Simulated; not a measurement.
## Run report: LaAs, Wannier-function calculation

System: LaAs (2 atoms in the cell).
Method: maximally localised Wannier functions of PBE bands, plane waves, PAW, no spin polarisation.

The structure was built on a prototype by a generator. The geometry comes from this level: r2SCAN. It belongs to a series of runs on one base structure; here: all s p, disentangled. Figures and captions count atoms from 1; the log counts them from 0 in places.

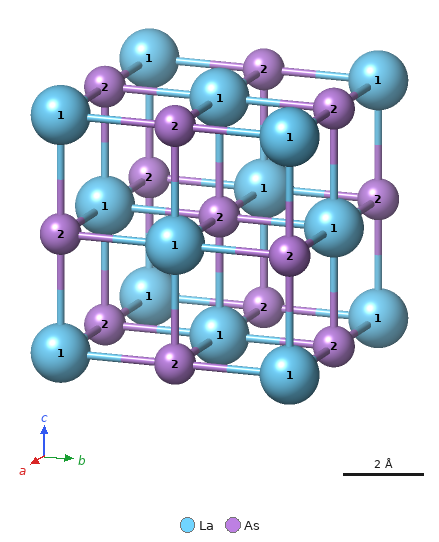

The structure as given in the input (ball-and-stick view of the cell 4 times as large as that of the calculation, set on its symmetry axes, seen slightly off an axis; atoms are numbered from 1 in the order of the input). An atom can appear more than once, as a periodic image. Near neighbours in the periodic cell (some may lie outside the picture): La has 6 As at 3.10 Å; As has 6 La at 3.10 Å.

**Results in brief**

| quantity | value |
| --- | --- |
| outcome | converged |
| space group (tolerance 0.01 Å) | Fm-3m (225) |
| electrons treated | 26 |
| free energy | −11109.3565 eV |
| total spread of the Wannier functions | 22.824 Å² |
| Fermi energy | 9.658 eV |
| band gap | none (metallic) |
| hardware | 4 threads of Arm Neoverse V1, 24 GiB of memory available, shared host |
| wall time | 39 s (CPU time 2.5 min) |
| peak memory | 0.5 GiB |

**The input**
```yaml
crystal:
  lattice:
    - [0.0, 3.1020290133, 3.1020290133]
    - [3.1020290133, 0.0, 3.1020290133]
    - [3.1020290133, 3.1020290133, 0.0]
  atoms:
    - { symbol: La, position: [0.0, 0.0, 0.0] }
    - { symbol: As, position: [0.5, 0.5, 0.5] }
kpoints:
  mp_grid: { grid: [6, 6, 6] }
  band_path:
    path:
      - [[0.0, 0.0, 0.0], [0.5, 5.481207166906e-17, 0.5], [0.625, 0.25, 0.625]]
      - [[0.375, 0.375, 0.75], [0.0, 0.0, 0.0], [0.5, 0.5, 0.5], [0.5, 0.25, 0.75], [0.5, 5.481207166906e-17, 0.5]]
    npoints: 10
hamiltonian:
  xc: pbe
scf:
  occupations: { method: fermi_dirac, width: 0.02 }
  n_extra_bands: 8
output:
  forces: false
  stress: false
  eigenvalues: true
  wannier:
    kmesh: [6, 6, 6]
    projections:
      - { species: As, l: s, shell: 4 }
      - { species: As, l: p, shell: 4 }
      - { species: La, l: s, shell: 6 }
      - { species: La, l: p, shell: 6 }
    minimise: true
    write_hr: true
    conv_tol: 1.0e-08
    max_iter: 3000
    disentanglement: { window: [-16.26, 25.74], frozen_window: [1.74, 11.24] }
```

**File wannier.win**
```
! dft wannier90 interface
! projections by site (counted from 0) and shell: 1 4S, 1 4P, 0 6S, 0 6P
! states of the run's bands (counted from 1): 1-6, 10-33
num_bands = 30
num_wann  = 8
num_iter  = 2000
conv_tol = 1e-8
conv_window = 5
dis_win_min = -16.26
dis_win_max = 25.74
dis_froz_min = 1.74
dis_froz_max = 11.24
dis_num_iter = 10000
guiding_centres = true
write_hr = true

begin unit_cell_cart
Ang
                      0.0             3.1020290133             3.1020290133
             3.1020290133                      0.0             3.1020290133
             3.1020290133             3.1020290133                      0.0
end unit_cell_cart

begin atoms_frac
La                       0.0                      0.0                      0.0
As                       0.5                      0.5                      0.5
end atoms_frac

mp_grid = 6 6 6
```

Run as:
```bash
dft run input.yaml --threads 4 --pin off --max-ram 3686MiB --backend cpu --events-out ev --progress --plain --runs-dir out
```

**Output**
```
La: projections on atomic orbitals take those of the free atom [Kr 4d10] 4f0 5s2 5p6 5d1 6s2, of charge +0.00 (hamiltonian.pseudopotentials.projection_atoms); the dataset's partial waves leave at most 1.9e-5 of an orbital's norm unspanned inside its sphere
La: the file doesn't list 6p, so it is added from the neutral free atom; the dataset's partial waves leave at most 2.1e-4 of an orbital's norm unspanned inside its sphere
scf.n_extra_bands = 8 over 13 filled bands (N_el = 26.0): the run solves 21 bands
Engine: dft, aarch64-unknown-linux-gnu
Pseudopotentials: kind: paw
Pseudopotential: La, paw, valence charge 11, recommended cutoff 420 eV (normal), La.paw
Pseudopotential: As, paw, valence charge 15, recommended cutoff 420 eV (normal), As.paw
Functional definition: PBE
  parameter kappa = 0.804
  parameter beta = 0.06672455060314922
  exchange = pbe_x(kappa = kappa, mu = beta*pi^2/3)
  correlation = pbe_c(beta = beta)
Crystal: 2 atoms, lattice volume = 59.699 Å³
Basis set: ecut = 420 eV, 1211 PW (Γ)
Bands: 21, of which v1, the nominal top of the filled ones, is band 13 counted from 1 (12 counted from 0)
Symmetry: 48 space group operations
Space group: Fm-3m (ITA 225), of the structure as read, at distance tolerance 3.9e-5 Å
k-points: 16 of 216
Non-local potential: La, projectors of the file, l = 0: 3, l = 1: 2, l = 2: 2, l = 3: 3
Non-local potential: As, projectors of the file, l = 0: 2, l = 1: 2, l = 2: 3, l = 3: 1
PAW form: soft (Blöchl's): semilocal exchange-correlation on the pseudo side does not see the compensation charge
PAW one-centre angular grid: La, 590 points (default); XC on 64 Gauss nodes
PAW one-centre angular grid: As, 590 points (default); XC on 64 Gauss nodes
Initial density: superposition of atomic densities (neutral atoms: chi_scale 0, normalization atom), corrected by the library's trained network
Initial wavefunctions: pseudopotential atomic-orbital guess
Functional: x = pbe(κ = 0.804, μ = 0.2195149727645171), c = pbe(β = 0.06672455060314922)
SCF iter   1: F=—  HF=-11109.357012 eV  |F-HF|=—  |Δ(HF+E_count)|=         —  Δρ=8.94e-4  dr2=8.18e-4  ethr=1.77e-3  ⟨swp⟩=5.4  Hψ=1338  notcnv=0
preconditioner: auto → none  [insulator: Δε(μ)=0.163 eV  Ē_g=11.242 eV  σ=0.020 eV  W_gap=0.97  n_scr=14 (ndim 8)  ℏωp=18.0 eV  f_vac=0.000  D(μ)=0.05/eV (n_scr^D=0)  ε∞_Penn≈3.6]
SCF iter   2: F=—  HF=-11109.356563 eV  |F-HF|=—  |Δ(HF+E_count)|=   4.49e-4  Δρ=5.11e-4  dr2=2.74e-4  ethr=3.14e-6  ⟨swp⟩=2.1  Hψ=713  notcnv=0  defer=23
SCF iter   3: F=—  HF=-11109.356499 eV  |F-HF|=—  |Δ(HF+E_count)|=   6.42e-5  Δρ=2.27e-4  dr2=8.79e-6  ethr=1.05e-6  ⟨swp⟩=2.5  Hψ=554  notcnv=0  defer=23
SCF iter   4: F=—  HF=-11109.356524 eV  |F-HF|=—  |Δ(HF+E_count)|=   2.56e-5  Δρ=5.27e-5  dr2=5.73e-7  ethr=3.38e-8  ⟨swp⟩=2.2  Hψ=453  notcnv=0  defer=23
iter 5 did not close the SCF: its close was put off for the readings that it lacked (scf_convergence_deferred on its scf_iter line)
SCF iter   5: F=-11109.356527 eV  HF=-11109.356527 eV  |F-HF|=1.80e-8  |Δ(HF+E_count)|=   2.09e-6  Δρ=7.24e-6  dr2=1.40e-8  ethr=2.20e-9  ⟨swp⟩=2.1  Hψ=497  notcnv=0  defer=23
SCF iter   6: F=-11109.356527 eV  HF=-11109.356527 eV  |F-HF|=1.23e-9  |Δ(HF+E_count)|=   2.08e-8  Δρ=2.57e-6  dr2=1.50e-9  ethr=5.39e-11  ⟨swp⟩=4.0  Hψ=1150  notcnv=0
SCF 1 converged in 6 iterations: F = -11109.356527 eV  dr2 = 1.50e-9
  greatest PAW one-centre occupation: 0.999 electrons in one spin orbital (limit 2), on the As atom at site 1 (counted from 0), in its partial waves of l = 2
```

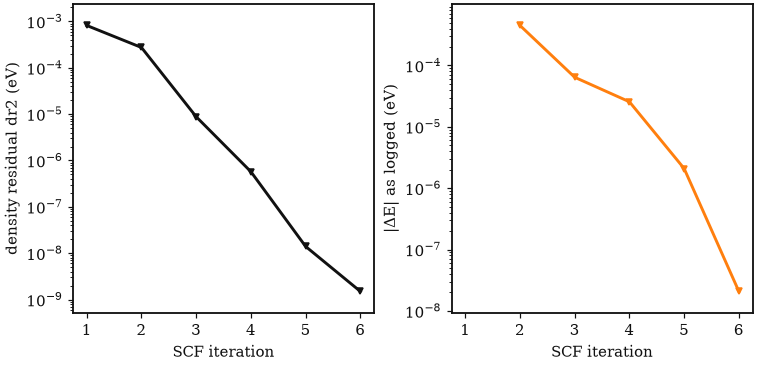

Convergence of the self-consistent field: density residual dr2 and size of the energy change against the SCF iteration. The residual falls at every step.

```
NSCF: frozen V_eff on 62 k-points
NSCF: frozen V_eff on 19 k-points
the Wannier pass solved 19 of the 216 points of its mesh, and has the states at the others by symmetry: states obtained by the crystal's operations at points that were solved too leave a residual of 3.41e-13 eV (read by the count's bands and the next), within 4.17e-6 eV
NSCF: frozen V_eff on 19 k-points
the Wannier pass solved 19 of the 216 points of its mesh, and has the states at the others by symmetry: states obtained by the crystal's operations at points that were solved too leave a residual of 4.12e-13 eV (read by the count's bands and the next), within 4.17e-6 eV
NSCF: frozen V_eff on 19 k-points
the Wannier pass solved 19 of the 216 points of its mesh, and has the states at the others by symmetry: states obtained by the crystal's operations at points that were solved too leave a residual of 3.23e-13 eV (read by the count's bands and the next), within 4.17e-6 eV
SCF converged after 6 iterations
Free energy (F): -11109.356527 eV
Harris-Foulkes:  -11109.356527 eV  (|F-HF|=1.23e-9)
Internal energy: -11109.356439 eV  (E = F + TS)
E sigma→0 (E₀):  -11109.356483 eV
Entropy (-TS):   -0.000087 eV (-0.044 meV/atom)
Fermi energy:    9.657564 eV
--- Per-component energies (eV) ---
  E_band       = -274.844310
  E_kinetic    = 294.503107
  E_local      = -2264.524723  (includes V_loc(G=0)·N_el)
  E_nonlocal   = -574.962102
  E_hartree    = 1164.639293
  E_xc         = -218.745094
  E_vxc        = -227.046800  (∫ρ·V_xc dr)
  E_paw        = -7251.959750  (= ΣΔE_a)
  E_vpaw       = 167.907545  (= ΣTr[D̂ρ^β])
  E_aug_tail   = 0.000009  (compensation charges beyond the density's cutoff)
  E_ewald      = -2258.307180
  E_smearing   = -0.000087  (= −TS)
  E_closure    = -0.000000  (closes the sum)
  Σ components = -11109.356527   (vs F -11109.356527, Δ=0.00e0)
--- Band table (eV; the first three rows and the last of 16) ---
  k-point 0: bands = ["-24.3211", "-24.3211", "-24.3106", "-24.3106", "-24.3106", "-22.4881", "-6.0442", "-6.0442", "-6.0442", "-0.1666", "9.7413", "9.7413", "9.7413", "11.3085", "11.3085", "11.3085", "11.9184", "12.1477", "12.1477", "12.3774", "12.3774"]
  k-point 1: bands = ["-24.3212", "-24.3212", "-24.3106", "-24.3106", "-24.3106", "-22.4798", "-6.1915", "-6.0518", "-6.0518", "0.1282", "8.6045", "9.0878", "9.0878", "11.2862", "11.5971", "11.5971", "12.1665", "12.2320", "12.2320", "12.3802", "12.5204"]
  k-point 2: bands = ["-24.3213", "-24.3213", "-24.3105", "-24.3104", "-24.3104", "-22.4632", "-6.4594", "-6.0668", "-6.0668", "0.7357", "7.1530", "8.2904", "8.2904", "11.5455", "11.9659", "11.9659", "12.2656", "12.2656", "12.3091", "12.3859", "13.1070"]
  k-point 15: bands = ["-24.3249", "-24.3211", "-24.3106", "-24.3102", "-24.3101", "-22.4396", "-6.3622", "-6.2497", "-6.2252", "0.4317", "8.2640", "8.4649", "8.6593", "10.9838", "11.9910", "12.1755", "12.2129", "12.2475", "12.3134", "12.4008", "12.9328"]
Wannier search: line search 1 of at most 3000: gauge-dependent spread (as the search counts it) 95.7313844 Å², largest recent change 1.8e1 Å² and fall left 4.1e1 Å² against conv_tol 1.0e-8 Å², 0 stops escaped
WARN: [file] by an estimate from the overlaps, the levels of the selected subspace lie 0.024 eV from the frozen bands on average, midway between mesh points. Up to 0.02 eV counts as a good interpolation. More projections, another frozen window or a finer output.wannier.kmesh can bring them closer
```

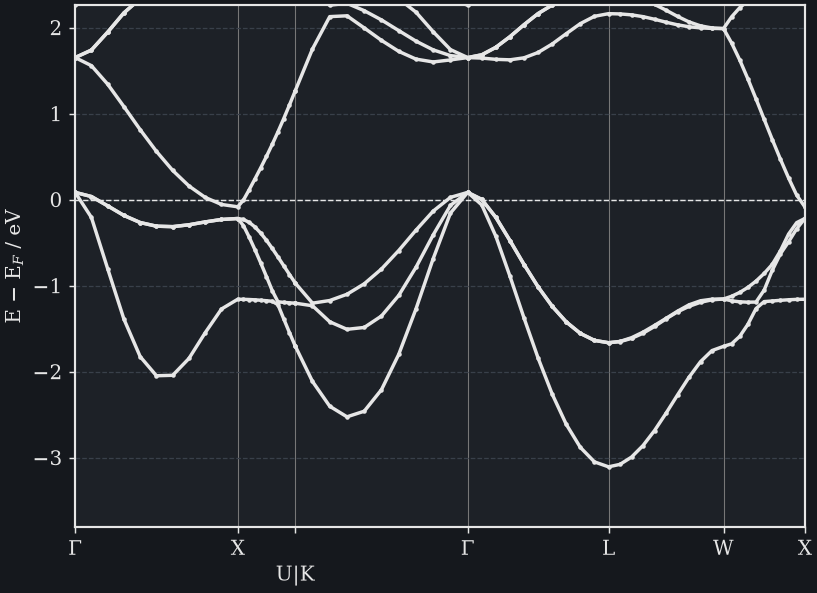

Band structure along Γ–X–U|K–Γ–L–W–X, with energies from the Fermi level. Bands cross the Fermi level: a metal at this level of theory.
